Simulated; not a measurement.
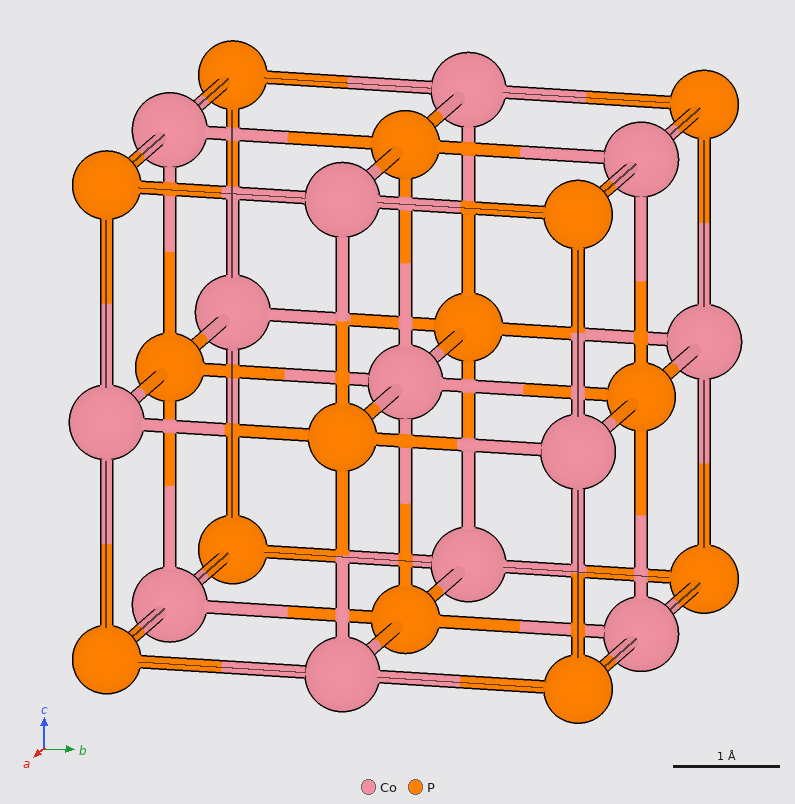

The image is a ball-and-stick drawing of a crystal, viewed slightly off an axis. One conventional unit cell is framed, with atoms on its boundary repeated. Cell: a = 4.62 Å, b = 4.62 Å, c = 4.62 Å, α = 90.00°, β = 90.00°, γ = 90.00°.

It goes back to a structure type filled with these elements by a generator (whether the compound takes this form wasn't checked). Earlier steps of the study may have refined or changed the cell and positions. The program was used for an electronic-structure calculation on it.

### Give a description of the structure.

The structure is one of CoP. The space group is Fm-3m (No. 225); the lattice is face-centred cubic. This arrangement goes by the name rock salt (NaCl type). In the cell are 4 Co, 4 P, which makes 4 formula units. Co is linked to six P in an octahedral arrangement at about 2.3 Å. P is linked to six Co in an octahedral arrangement at about 2.3 Å. The bonds build a three-dimensional framework.

Level of theory and settings: DFT PBE, scalar-relativistic, plane waves, PAW, cutoff 420 eV, k-points about 0.12 Å⁻¹ apart, Gaussian smearing of 0.1 eV, no spin polarisation (a spin-restricted run, not always the ground state).

### What does the calculation say: metal or gapped?

No gap: in this calculation bands cross the Fermi level.

### State the Bader charges by element.

Co +0.28 e; P -0.28 e.

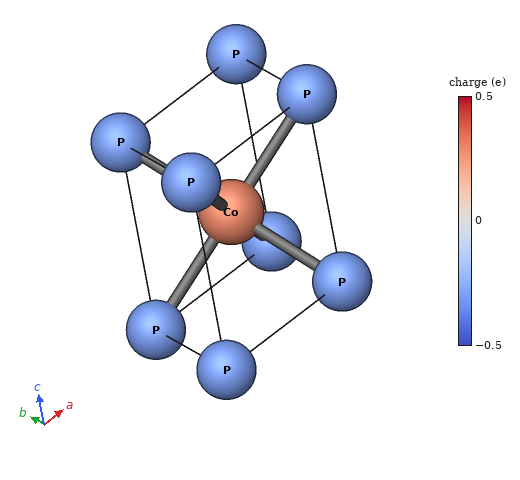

The atoms coloured by those charges. The run's cell of 2 atoms is drawn, so axes and origin can differ from the first picture.

### Has the structure come to rest?

Yes. All forces vanish to within 0.01 eV/Å. The pressure is 0.0 GPa, close to zero.

The PBE single point behind this (2 atoms in its input) needed 25 s (wall time) on one thread of Arm Neoverse V2, with a peak memory of 0.38 GiB. The command was `dft run input.yaml --threads 1 --pin off --max-ram 2048MiB --backend cpu --events-out ev --progress --plain --runs-dir out`. The host was shared, and the program was a development build.
